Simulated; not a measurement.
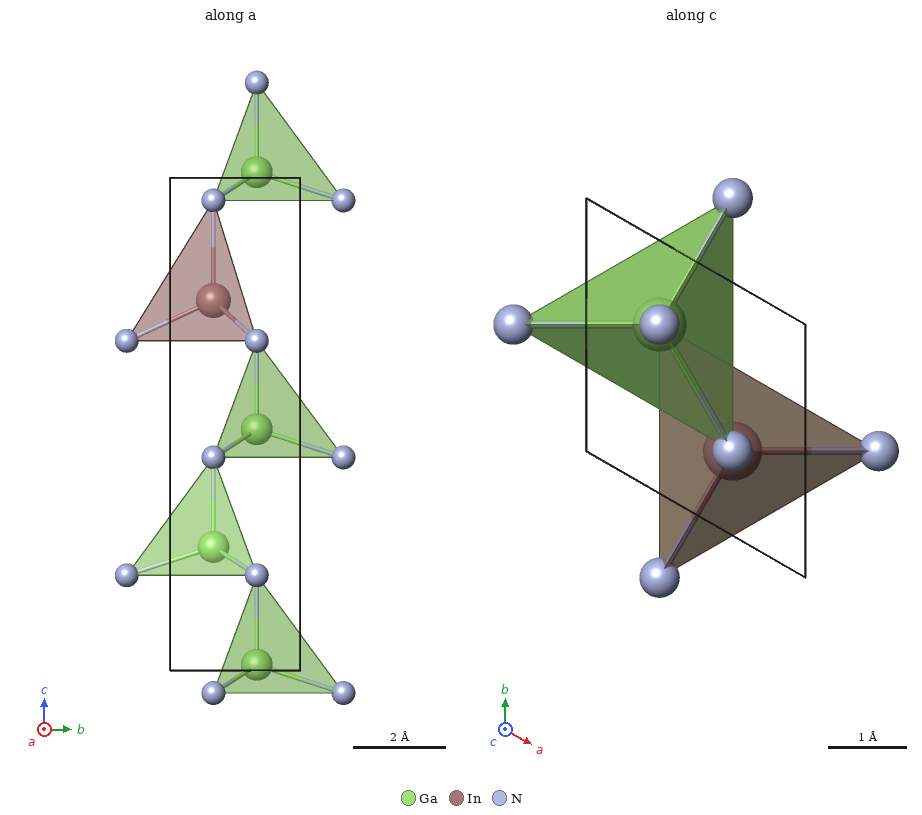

The crystal in a polyhedral representation, seen along the a axis and along the c axis. The parallelepiped is the conventional unit cell. Some atoms of the next cells are drawn as well.

InGa₃N₄, space group P3m1 (No. 156), a = 3.27 Å, b = 3.27 Å, c = 10.72 Å, α = 90.00°, β = 90.00°, γ = 120.00°.

Calculation details: difference of finished runs, DFT, HSE06, plane waves, PAW; 420 eV cutoff.

What is the band gap, if any?

A semiconductor at this level, with a gap of 1.86 eV.

The structure was taken from a structure type filled with these elements by a generator (whether the compound takes this form wasn't checked). Earlier steps of the study, as a rule a relaxation of our own, may have changed the cell and positions, so they can lie some per cent off the listed ones. A calculation with the program used it as input.
